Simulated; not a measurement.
SiO₂: geometry relaxation (part 1 of 2)

The run: geometry relaxation of SiO₂ (P-3m1, 6 atoms in the cell). Method and program: DFT, PBEsol, plane waves, PAW, no spin polarisation.

The structure was built on a prototype by a generator. Figures and captions count atoms from 1; the log counts them from 0 in places.

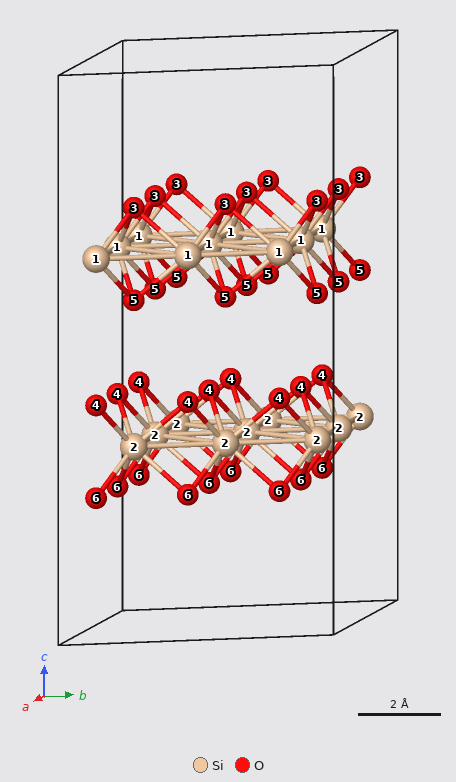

The structure as given in the input (ball-and-stick view of the 3 × 3 repeat of the cell, with the vacuum cut short, seen slightly off an axis; atoms are numbered from 1 in the order of the input). An atom can appear more than once, as a periodic image. Near neighbours in the periodic cell (some may lie outside the picture): Si has 6 O at 1.77 Å and 6 Si at 2.34 Å; O has 3 Si at 1.77 Å.

The input
```yaml
crystal:
  lattice:
    - [2.34248592, 0.0, 0.0]
    - [-1.17124296, 2.02865232, 0.0]
    - [0.0, 0.0, 15.94041819]
  atoms:
    - { symbol: Si, position: [0.66666667, 0.33333333, 0.14883977] }
    - { symbol: Si, position: [0.33333333, 0.66666667, 0.85116023] }
    - { symbol: O, position: [0.33333333, 0.66666667, 0.22037461] }
    - { symbol: O, position: [0.66666667, 0.33333333, 0.922749] }
    - { symbol: O, position: [0.33333333, 0.66666667, 0.077251] }
    - { symbol: O, position: [0.66666667, 0.33333333, 0.77962539] }
kpoints:
  mp_grid: { grid: [9, 9, 2] }
hamiltonian:
  xc: pbesol
scf:
  occupations: { method: fermi_dirac, width: 0.03 }
relax:
  f_tol: 0.01
  cell: {}
  max_steps: 120
```

Launched with:
```bash
dft run input.yaml --threads 2 --pin off --max-ram 2211MiB --backend cpu --events-out ev --progress --plain --runs-dir out
```

Output
```
Engine: dft, x86_64-unknown-linux-gnu
Pseudopotentials: kind: paw
Pseudopotential: Si, paw, valence charge 4, recommended cutoff 420 eV (normal), Si.paw
Pseudopotential: O, paw, valence charge 6, recommended cutoff 420 eV (normal), O.paw
Functional definition: PBEsol
  exchange = pbesol_x
  correlation = pbesol_c
Crystal: 6 atoms, lattice volume = 75.750 Å³
Basis set: ecut = 420 eV, 1433 PW (Γ), exchange–correlation on 32×32×216 points (8 copies of the dense FFT grid, shifted against one another)
Bands: 22, of which v1, the nominal top of the filled ones, is band 16 counted from 1 (15 counted from 0)
Symmetry: 12 space group operations
Space group: P-3m1 (ITA 164), of the structure as read, at distance tolerance 4.2e-5 Å
k-points: 24 of 162
Non-local potential: Si, projectors of the file, l = 0: 2, l = 1: 2, l = 2: 2
Non-local potential: O, projectors of the file, l = 0: 2, l = 1: 2, l = 2: 1
PAW form: soft (Blöchl's): semilocal exchange-correlation on the pseudo side does not see the compensation charge
PAW frozen core: Si, regenerated for the run's functional, and the local potential with it (the file was generated under x = pbe(κ = 0.804, μ = 0.2195149727645171), c = pbe(β = 0.06672455060314922))
PAW frozen core: O, regenerated for the run's functional, and the local potential with it (the file was generated under x = pbe(κ = 0.804, μ = 0.2195149727645171), c = pbe(β = 0.06672455060314922))
PAW one-centre angular grid: Si, 110 points (default); XC on 64 Gauss nodes
PAW one-centre angular grid: O, 110 points (default); XC on 64 Gauss nodes
Initial density: superposition of atomic densities (neutral atoms: chi_scale 0, normalization atom), corrected by the library's trained network
Initial wavefunctions: pseudopotential atomic-orbital guess
Functional: x = pbesol(κ = 0.804, μ = 0.12345679012345678), c = pbesol(β = 0.046)
SCF iter   1: F=—  HF=-3483.869180 eV  |F-HF|=—  |Δ(HF+E_count)|=         —  Δρ=1.87e-2  dr2=3.28e-1  ethr=1.77e-3  ⟨swp⟩=14.0  Hψ=4801  notcnv=0
preconditioner: auto → none  [insulator: Δε(μ)=2.753 eV  Ē_g=17.255 eV  σ=0.030 eV  W_gap=1.00  n_scr=10 (ndim 8)  ℏωp=24.1 eV  f_vac=0.402  D(μ)=0.00/eV (n_scr^D=0)  ε∞_Penn≈3.0]
SCF iter   2: F=—  HF=-3483.924112 eV  |F-HF|=—  |Δ(HF+E_count)|=   5.49e-2  Δρ=2.03e-2  dr2=7.67e-1  ethr=1.03e-3  ⟨swp⟩=4.0  Hψ=1431  notcnv=0  defer=45  recentre
SCF iter   3: F=—  HF=-3483.806771 eV  |F-HF|=—  |Δ(HF+E_count)|=   1.17e-1  Δρ=6.89e-3  dr2=5.11e-2  ethr=1.03e-3  ⟨swp⟩=4.5  Hψ=1183  notcnv=0  defer=44
SCF iter   4: F=—  HF=-3483.798474 eV  |F-HF|=—  |Δ(HF+E_count)|=   8.30e-3  Δρ=2.93e-3  dr2=2.32e-3  ethr=1.60e-4  ⟨swp⟩=3.0  Hψ=988  notcnv=0  defer=46
SCF iter   5: F=—  HF=-3483.798872 eV  |F-HF|=—  |Δ(HF+E_count)|=   3.98e-4  Δρ=5.62e-4  dr2=1.62e-4  ethr=7.26e-6  ⟨swp⟩=3.0  Hψ=1076  notcnv=0  defer=46
SCF iter   6: F=—  HF=-3483.798901 eV  |F-HF|=—  |Δ(HF+E_count)|=   2.88e-5  Δρ=1.57e-4  dr2=1.24e-5  ethr=5.07e-7  ⟨swp⟩=3.3  Hψ=1141  notcnv=0  defer=46
SCF iter   7: F=—  HF=-3483.798969 eV  |F-HF|=—  |Δ(HF+E_count)|=   6.82e-5  Δρ=3.75e-5  dr2=4.92e-7  ethr=3.86e-8  ⟨swp⟩=3.1  Hψ=1044  notcnv=0  defer=46
SCF iter   8: F=-3483.798970 eV  HF=-3483.798970 eV  |F-HF|=1.36e-8  |Δ(HF+E_count)|=   1.39e-6  Δρ=1.03e-5  dr2=4.88e-8  ethr=3.13e-10  ⟨swp⟩=6.9  Hψ=2642  notcnv=0
SCF 1 converged in 8 iterations: F = -3483.798970 eV  dr2 = 4.88e-8
  greatest PAW one-centre occupation: 0.883 electrons in one spin orbital (limit 2), on the O atom at site 4 (counted from 0), in its partial waves of l = 0
relax step   1: F+E_penalty+E_count = -3483.79897043 eV  Δ(F+E_penalty+E_count) = +0.000e0 eV  max|allowed force component| = 2.412e0 eV/Å  Δτ_max = 0.0000 Å  P = +38.367 GPa  Ω = 75.750 Å³  (8 SCF iters, dr2 threshold 1.00e-7 eV, accepted)
Crystal: 6 atoms, lattice volume = 82.693 Å³
Basis set: ecut = 420 eV, 1559 PW (Γ), exchange–correlation on 32×32×216 points (8 copies of the dense FFT grid, shifted against one another)
Initial density: handed on by an earlier stage of this run
Initial wavefunctions: those handed on with the density
iter 1 solved again at ethr=1.78e-4 eV; its pass at ethr=3.10e-3 eV (dr2=5.71e-2 eV) is discarded
SCF iter   1: F=—  HF=-3486.314010 eV  |F-HF|=—  |Δ(HF+E_count)|=         —  Δρ=1.19e-2  dr2=5.97e-2  ethr=1.78e-4  ⟨swp⟩=2.6  Hψ=4667  notcnv=0
preconditioner: auto → none  [insulator: Δε(μ)=4.303 eV  Ē_g=16.948 eV  σ=0.030 eV  W_gap=1.00  n_scr=10 (ndim 8)  ℏωp=23.1 eV  f_vac=0.414  D(μ)=0.00/eV (n_scr^D=0)  ε∞_Penn≈2.9]
SCF iter   2: F=—  HF=-3486.296016 eV  |F-HF|=—  |Δ(HF+E_count)|=   1.80e-2  Δρ=5.88e-3  dr2=1.03e-2  ethr=1.78e-4  ⟨swp⟩=3.0  Hψ=974  notcnv=0
SCF iter   3: F=—  HF=-3486.295930 eV  |F-HF|=—  |Δ(HF+E_count)|=   8.70e-5  Δρ=2.75e-3  dr2=1.07e-2  ethr=3.23e-5  ⟨swp⟩=3.3  Hψ=1194  notcnv=0
SCF iter   4: F=—  HF=-3486.294255 eV  |F-HF|=—  |Δ(HF+E_count)|=   1.67e-3  Δρ=1.36e-3  dr2=2.76e-3  ethr=3.23e-5  ⟨swp⟩=3.7  Hψ=1200  notcnv=0  defer=2
SCF iter   5: F=—  HF=-3486.293806 eV  |F-HF|=—  |Δ(HF+E_count)|=   4.49e-4  Δρ=4.12e-4  dr2=7.93e-5  ethr=8.63e-6  ⟨swp⟩=2.2  Hψ=733  notcnv=0  defer=2
SCF iter   6: F=—  HF=-3486.293869 eV  |F-HF|=—  |Δ(HF+E_count)|=   6.27e-5  Δρ=1.41e-4  dr2=4.92e-6  ethr=2.48e-7  ⟨swp⟩=2.6  Hψ=1032  notcnv=0  defer=2
SCF iter   7: F=—  HF=-3486.293872 eV  |F-HF|=—  |Δ(HF+E_count)|=   3.10e-6  Δρ=3.64e-5  dr2=6.18e-7  ethr=1.54e-8  ⟨swp⟩=2.7  Hψ=997  notcnv=0  defer=2
SCF iter   8: F=-3486.293872 eV  HF=-3486.293872 eV  |F-HF|=2.50e-8  |Δ(HF+E_count)|=   1.69e-8  Δρ=6.85e-6  dr2=3.76e-8  ethr=1.87e-9  ⟨swp⟩=5.8  Hψ=2213  notcnv=0
SCF 2 converged in 8 iterations: F = -3486.293872 eV  dr2 = 3.76e-8
[... from here on the iterations of each SCF are left out, up to the last one ...]
relax step   2: F+E_penalty+E_count = -3486.29387160 eV  Δ(F+E_penalty+E_count) = -2.495e0 eV  max|allowed force component| = 8.834e-2 eV/Å  Δτ_max = 0.0585 Å  P = +20.633 GPa  Ω = 82.693 Å³  energy of the carried Pulay correction = -2.600e-2 eV  (8 SCF iters, dr2 threshold 6.00e-7 eV, accepted)
Crystal: 6 atoms, lattice volume = 88.942 Å³
Basis set: ecut = 420 eV, 1775 PW (Γ), exchange–correlation on 32×32×216 points (8 copies of the dense FFT grid, shifted against one another)
preconditioner: auto → none  [insulator: Δε(μ)=4.066 eV  Ē_g=16.335 eV  σ=0.030 eV  W_gap=1.00  n_scr=10 (ndim 8)  ℏωp=22.3 eV  f_vac=0.419  D(μ)=0.00/eV (n_scr^D=0)  ε∞_Penn≈2.9]
SCF 3 converged in 8 iterations: F = -3486.958508 eV  dr2 = 2.44e-8
relax step   3: F+E_penalty+E_count = -3486.95850754 eV  Δ(F+E_penalty+E_count) = -6.646e-1 eV  max|allowed force component| = 9.079e-1 eV/Å  Δτ_max = 0.1944 Å  P = +7.585 GPa  Ω = 88.942 Å³  energy of the carried Pulay correction = -4.754e-2 eV  (8 SCF iters, dr2 threshold 6.00e-7 eV, accepted)
Crystal: 6 atoms, lattice volume = 88.411 Å³
Basis set: ecut = 420 eV, 1773 PW (Γ), exchange–correlation on 32×32×216 points (8 copies of the dense FFT grid, shifted against one another)
preconditioner: auto → none  [insulator: Δε(μ)=3.702 eV  Ē_g=15.962 eV  σ=0.030 eV  W_gap=1.00  n_scr=10 (ndim 8)  ℏωp=22.3 eV  f_vac=0.375  D(μ)=0.00/eV (n_scr^D=0)  ε∞_Penn≈3.0]
SCF 4 converged in 7 iterations: F = -3487.074916 eV  dr2 = 4.26e-7
relax step   4: F+E_penalty+E_count = -3487.07491610 eV  Δ(F+E_penalty+E_count) = -1.164e-1 eV  max|allowed force component| = 3.440e-1 eV/Å  Δτ_max = 0.1005 Å  P = +1.481 GPa  Ω = 88.411 Å³  energy of the carried Pulay correction = -4.578e-2 eV  (7 SCF iters, dr2 threshold 6.00e-7 eV, accepted)
Crystal: 6 atoms, lattice volume = 84.620 Å³
Basis set: ecut = 420 eV, 1699 PW (Γ), exchange–correlation on 32×32×216 points (8 copies of the dense FFT grid, shifted against one another)
preconditioner: auto → none  [insulator: Δε(μ)=3.729 eV  Ē_g=15.921 eV  σ=0.030 eV  W_gap=1.00  n_scr=10 (ndim 8)  ℏωp=22.8 eV  f_vac=0.346  D(μ)=0.00/eV (n_scr^D=0)  ε∞_Penn≈3.1]
SCF 5 converged in 8 iterations: F = -3487.109145 eV  dr2 = 3.27e-8
relax step   5: F+E_penalty+E_count = -3487.10914513 eV  Δ(F+E_penalty+E_count) = -3.423e-2 eV  max|allowed force component| = 2.730e-2 eV/Å  Δτ_max = 0.2000 Å  P = +0.391 GPa  Ω = 84.620 Å³  energy of the carried Pulay correction = -3.282e-2 eV  (8 SCF iters, dr2 threshold 6.00e-7 eV, accepted)
Crystal: 6 atoms, lattice volume = 83.591 Å³
preconditioner: auto → none  [insulator: Δε(μ)=3.640 eV  Ē_g=15.868 eV  σ=0.030 eV  W_gap=1.00  n_scr=10 (ndim 8)  ℏωp=23.0 eV  f_vac=0.353  D(μ)=0.00/eV (n_scr^D=0)  ε∞_Penn≈3.1]
SCF 6 converged in 7 iterations: F = -3487.120888 eV  dr2 = 2.46e-7
relax step   6: F+E_penalty+E_count = -3487.12088838 eV  Δ(F+E_penalty+E_count) = -1.174e-2 eV  max|allowed force component| = 2.707e-2 eV/Å  Δτ_max = 0.1649 Å  P = -0.171 GPa  Ω = 83.591 Å³  energy of the carried Pulay correction = -2.920e-2 eV  (7 SCF iters, dr2 threshold 5.33e-7 eV, accepted)
Crystal: 6 atoms, lattice volume = 81.998 Å³
Basis set: ecut = 420 eV, 1625 PW (Γ), exchange–correlation on 32×32×216 points (8 copies of the dense FFT grid, shifted against one another)
preconditioner: auto → none  [insulator: Δε(μ)=3.632 eV  Ē_g=15.869 eV  σ=0.030 eV  W_gap=1.00  n_scr=10 (ndim 8)  ℏωp=23.2 eV  f_vac=0.344  D(μ)=0.00/eV (n_scr^D=0)  ε∞_Penn≈3.1]
SCF 7 converged in 8 iterations: F = -3487.129949 eV  dr2 = 4.87e-8
relax step   7: F+E_penalty+E_count = -3487.12994926 eV  Δ(F+E_penalty+E_count) = -9.061e-3 eV  max|allowed force component| = 9.851e-3 eV/Å  Δτ_max = 0.1486 Å  P = -0.123 GPa  Ω = 81.998 Å³  energy of the carried Pulay correction = -2.350e-2 eV  (8 SCF iters, dr2 threshold 1.43e-7 eV, accepted)
Crystal: 6 atoms, lattice volume = 80.504 Å³
Basis set: ecut = 420 eV, 1613 PW (Γ), exchange–correlation on 32×32×216 points (8 copies of the dense FFT grid, shifted against one another)
preconditioner: auto → none  [insulator: Δε(μ)=3.637 eV  Ē_g=15.876 eV  σ=0.030 eV  W_gap=1.00  n_scr=10 (ndim 8)  ℏωp=23.4 eV  f_vac=0.335  D(μ)=0.00/eV (n_scr^D=0)  ε∞_Penn≈3.2]
SCF 8 converged in 8 iterations: F = -3487.136884 eV  dr2 = 8.06e-8
relax step   8: F+E_penalty+E_count = -3487.13688354 eV  Δ(F+E_penalty+E_count) = -6.934e-3 eV  max|allowed force component| = 3.582e-2 eV/Å  Δτ_max = 0.1497 Å  P = +0.122 GPa  Ω = 80.504 Å³  energy of the carried Pulay correction = -1.805e-2 eV  (8 SCF iters, dr2 threshold 1.11e-7 eV, accepted)
Crystal: 6 atoms, lattice volume = 80.110 Å³
preconditioner: auto → none  [insulator: Δε(μ)=3.594 eV  Ē_g=15.852 eV  σ=0.030 eV  W_gap=1.00  n_scr=10 (ndim 8)  ℏωp=23.5 eV  f_vac=0.335  D(μ)=0.00/eV (n_scr^D=0)  ε∞_Penn≈3.2]
SCF 9 converged in 7 iterations: F = -3487.138675 eV  dr2 = 3.01e-8
relax step   9: F+E_penalty+E_count = -3487.13867545 eV  Δ(F+E_penalty+E_count) = -1.792e-3 eV  max|allowed force component| = 3.286e-3 eV/Å  Δτ_max = 0.0655 Å  P = +0.144 GPa  Ω = 80.110 Å³  energy of the carried Pulay correction = -1.660e-2 eV  (7 SCF iters, dr2 threshold 2.48e-7 eV, accepted)
Crystal: 6 atoms, lattice volume = 79.803 Å³
preconditioner: auto → none  [insulator: Δε(μ)=3.587 eV  Ē_g=15.843 eV  σ=0.030 eV  W_gap=1.00  n_scr=10 (ndim 8)  ℏωp=23.5 eV  f_vac=0.332  D(μ)=0.00/eV (n_scr^D=0)  ε∞_Penn≈3.2]
SCF 10 converged in 7 iterations: F = -3487.139973 eV  dr2 = 2.46e-8
relax step  10: F+E_penalty+E_count = -3487.13997251 eV  Δ(F+E_penalty+E_count) = -1.297e-3 eV  max|allowed force component| = 8.925e-3 eV/Å  Δτ_max = 0.0598 Å  P = +0.059 GPa  Ω = 79.803 Å³  energy of the carried Pulay correction = -1.546e-2 eV  (7 SCF iters, dr2 threshold 9.80e-8 eV, accepted)
Crystal: 6 atoms, lattice volume = 79.873 Å³
preconditioner: auto → none  [insulator: Δε(μ)=3.572 eV  Ē_g=15.831 eV  σ=0.030 eV  W_gap=1.00  n_scr=10 (ndim 8)  ℏωp=23.5 eV  f_vac=0.333  D(μ)=0.00/eV (n_scr^D=0)  ε∞_Penn≈3.2]
SCF 11 converged in 7 iterations: F = -3487.139777 eV  dr2 = 6.60e-9
relax step  11: F+E_penalty+E_count = -3487.13977724 eV  Δ(F+E_penalty+E_count) = +1.953e-4 eV  max|allowed force component| = 5.227e-3 eV/Å  Δτ_max = 0.0235 Å  P = -0.004 GPa  Ω = 79.873 Å³  energy of the carried Pulay correction = -1.572e-2 eV  (7 SCF iters, dr2 threshold 2.86e-8 eV, accepted)
Crystal: 6 atoms, lattice volume = 80.014 Å³
preconditioner: auto → none  [insulator: Δε(μ)=3.573 eV  Ē_g=15.827 eV  σ=0.030 eV  W_gap=1.00  n_scr=10 (ndim 8)  ℏωp=23.5 eV  f_vac=0.334  D(μ)=0.00/eV (n_scr^D=0)  ε∞_Penn≈3.2]
SCF 12 converged in 9 iterations: F = -3487.139298 eV  dr2 = 1.08e-11
relax step  12: F+E_penalty+E_count = -3487.13929825 eV  Δ(F+E_penalty+E_count) = +4.790e-4 eV  max|allowed force component| = 7.807e-3 eV/Å  Δτ_max = 0.0297 Å  P = -0.034 GPa  Ω = 80.014 Å³  energy of the carried Pulay correction = -1.624e-2 eV  (9 SCF iters, accepted)
Crystal: 6 atoms, lattice volume = 80.136 Å³
preconditioner: auto → none  [insulator: Δε(μ)=3.573 eV  Ē_g=15.827 eV  σ=0.030 eV  W_gap=1.00  n_scr=10 (ndim 8)  ℏωp=23.5 eV  f_vac=0.335  D(μ)=0.00/eV (n_scr^D=0)  ε∞_Penn≈3.2]
SCF 13 converged in 7 iterations: F = -3487.138858 eV  dr2 = 1.02e-9
relax step  13: F+E_penalty+E_count = -3487.13885843 eV  Δ(F+E_penalty+E_count) = +4.398e-4 eV  max|allowed force component| = 3.421e-3 eV/Å  Δτ_max = 0.0097 Å  P = -0.020 GPa  Ω = 80.136 Å³  energy of the carried Pulay correction = -1.669e-2 eV  (7 SCF iters, dr2 threshold 6.53e-9 eV, accepted)
Basis set: ecut = 420 eV, 1613 PW (Γ), exchange–correlation on 36×36×192 points (8 copies of the dense FFT grid, shifted against one another)
Initial wavefunctions: pseudopotential atomic-orbital guess (no wavefunctions were taken with the density)
preconditioner: auto → none  [insulator: Δε(μ)=3.576 eV  Ē_g=15.826 eV  σ=0.030 eV  W_gap=1.00  n_scr=10 (ndim 8)  ℏωp=23.5 eV  f_vac=0.334  D(μ)=0.00/eV (n_scr^D=0)  ε∞_Penn≈3.2]
SCF 14 converged in 9 iterations: F = -3487.284810 eV  dr2 = 7.44e-12
relax step  14: F+E_penalty+E_count = -3487.28481042 eV  Δ(F+E_penalty+E_count) = -1.460e-1 eV  max|allowed force component| = 2.393e-2 eV/Å  Δτ_max = 0.0000 Å  P = +2.311 GPa  Ω = 80.136 Å³  stress off target by 3.37e0 GPa  SCF on the basis re-selected at this cell (its energy is not comparable with the rows above)  (9 SCF iters)
basis re-selected at this cell: Δ(F+E_penalty+E_count) = -1.460e-1 eV, ΔP = +2.331 GPa vs the last step (what re-selecting the basis moved, of the pressure what is left beyond the Pulay correction that the steps carried, after the strain that the cell walked since its last selection, with what the two solves' SCF thresholds leave and, on support functions, any second-order correction that the steps lacked; it is no measure of the basis error at this ecutwfc). The dense FFT grid was sized anew with the basis: this SCF ran on 18×18×96 points, the steps before it on 16×16×108, so part of this shift can come from that change (see relax.cell in the input reference). This SCF's stress stands 3.37e0 GPa from its target on what of the cell is left free (relax.cell.stress_tol is 5.00e-2 GPa) and its largest allowed force component is 2.39e-2 eV/Å (relax.f_tol is 1.00e-2 eV/Å): not within both, so this SCF does not close the relaxation
Crystal: 6 atoms, lattice volume = 79.209 Å³
Basis set: ecut = 420 eV, 1599 PW (Γ), exchange–correlation on 36×36×192 points (8 copies of the dense FFT grid, shifted against one another)
preconditioner: auto → none  [insulator: Δε(μ)=3.480 eV  Ē_g=15.722 eV  σ=0.030 eV  W_gap=1.00  n_scr=10 (ndim 8)  ℏωp=23.6 eV  f_vac=0.319  D(μ)=0.00/eV (n_scr^D=0)  ε∞_Penn≈3.3]
SCF 15 converged in 7 iterations: F = -3487.298271 eV  dr2 = 1.40e-7
relax step  15: F+E_penalty+E_count = -3487.29827076 eV  Δ(F+E_penalty+E_count) = -1.346e-2 eV  max|allowed force component| = 5.571e-2 eV/Å  Δτ_max = 0.0750 Å  P = +0.732 GPa  Ω = 79.209 Å³  energy of the carried Pulay correction = +3.902e-3 eV  (7 SCF iters, dr2 threshold 6.00e-7 eV, accepted)
Crystal: 6 atoms, lattice volume = 81.752 Å³
Basis set: ecut = 420 eV, 1637 PW (Γ), exchange–correlation on 36×36×192 points (8 copies of the dense FFT grid, shifted against one another)
preconditioner: auto → none  [insulator: Δε(μ)=3.340 eV  Ē_g=15.658 eV  σ=0.030 eV  W_gap=1.00  n_scr=10 (ndim 8)  ℏωp=23.2 eV  f_vac=0.342  D(μ)=0.00/eV (n_scr^D=0)  ε∞_Penn≈3.2]
SCF 16 converged in 7 iterations: F = -3487.288704 eV  dr2 = 4.74e-7
relax step  16: F+E_penalty+E_count = -3487.28870384 eV  Δ(F+E_penalty+E_count) = +9.567e-3 eV  max|allowed force component| = 6.640e-3 eV/Å  Δτ_max = 0.0775 Å  P = -0.042 GPa  Ω = 81.752 Å³  energy of the carried Pulay correction = -7.231e-3 eV  (7 SCF iters, dr2 threshold 6.00e-7 eV, accepted)
Crystal: 6 atoms, lattice volume = 81.175 Å³
Basis set: ecut = 420 eV, 1625 PW (Γ), exchange–correlation on 36×36×192 points (8 copies of the dense FFT grid, shifted against one another)
preconditioner: auto → none  [insulator: Δε(μ)=3.405 eV  Ē_g=15.664 eV  σ=0.030 eV  W_gap=1.00  n_scr=10 (ndim 8)  ℏωp=23.3 eV  f_vac=0.333  D(μ)=0.00/eV (n_scr^D=0)  ε∞_Penn≈3.2]
SCF 17 converged in 7 iterations: F = -3487.291540 eV  dr2 = 5.06e-9
relax step  17: F+E_penalty+E_count = -3487.29153996 eV  Δ(F+E_penalty+E_count) = -2.836e-3 eV  max|allowed force component| = 7.818e-3 eV/Å  Δτ_max = 0.0148 Å  P = -0.020 GPa  Ω = 81.175 Å³  energy of the carried Pulay correction = -4.459e-3 eV  (7 SCF iters, dr2 threshold 9.06e-9 eV, accepted)
```

Cost: the PBEsol relaxation behind this (6 atoms in its input) needed 22 s of wall time on 2 threads of Intel Xeon Platinum 8259CL (Skylake/Cascade Lake), with a peak memory of 0.39 GiB. The host was shared, so the time is rough. The program was a development build.
